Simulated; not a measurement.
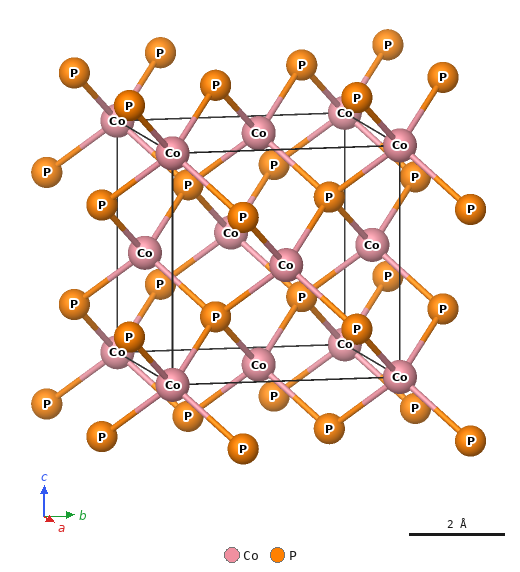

The starting point is a crystal of CoP (built on the zincblende type). Style: ball-and-stick. Shown: the conventional cell (4 times the calculation's cell), slightly off an axis. Lengths and directions refer to the drawn axes.

Theory: DFT PBE, scalar-relativistic, plane waves, PAW. Set-up: plane-wave cutoff 420 eV; k-point mesh 12 × 12 × 12; occupations gaussian; smearing width 0.05 eV; collinear spin.

Now this is done to it. The cell is strained by +1.5 % along [3 −3 −1], +0.1 % along [1 0 3], −0.5 % roughly along [2 2 −1] (volume +1.1 %) and atoms are displaced by 0.14 Å relative to the cell: Co 0.14 Å along [1 −2 2], P 0.14 Å along [−1 2 −2]. No relaxation follows.

Q: What does the calculation give for the changed structure?

A: Near-neighbour distances before and after: Co–P 2.153 → 1.906 to 2.314 Å. The space group (tolerance 0.01 Å) goes from F-43m (No. 216) to P1 (No. 1). Energy change: +292 meV per atom. Pressure: −0.2 GPa before, 5.2 GPa after. The principal stresses (compression positive) are 30.1 GPa along [1 −1 1], −5.4 GPa roughly along [1 3 2], −9.2 GPa along [3 1 −2]. The largest forces, 5.1 eV/Å, act on Co and P; on the Co atom it points along [−1 1 −1]. The forces point straight back along the displacements (cosine −0.98).

The changed structure in the same view:

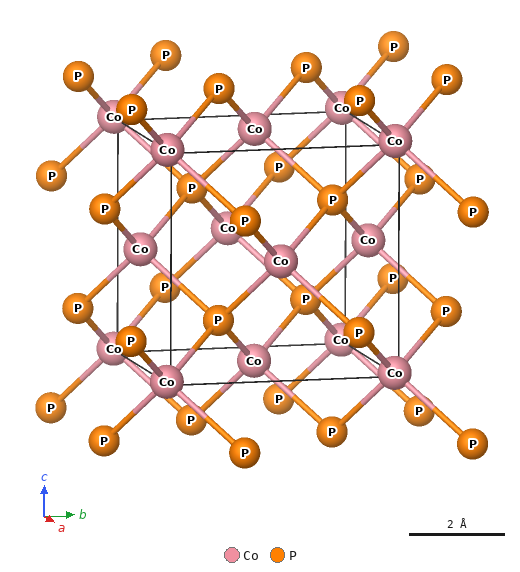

Of two timed runs behind this (PBE single point; inputs of 2 atoms), the shorter took 5 s of wall time and the longer 59 s, on 2 threads of Arm Neoverse V2. Launch command: `dft run input.yaml --threads 2 --pin off --max-ram 2662MiB --backend cpu --events-out ev --progress --plain --runs-dir out`. The hosts were shared, and the program was a development build.
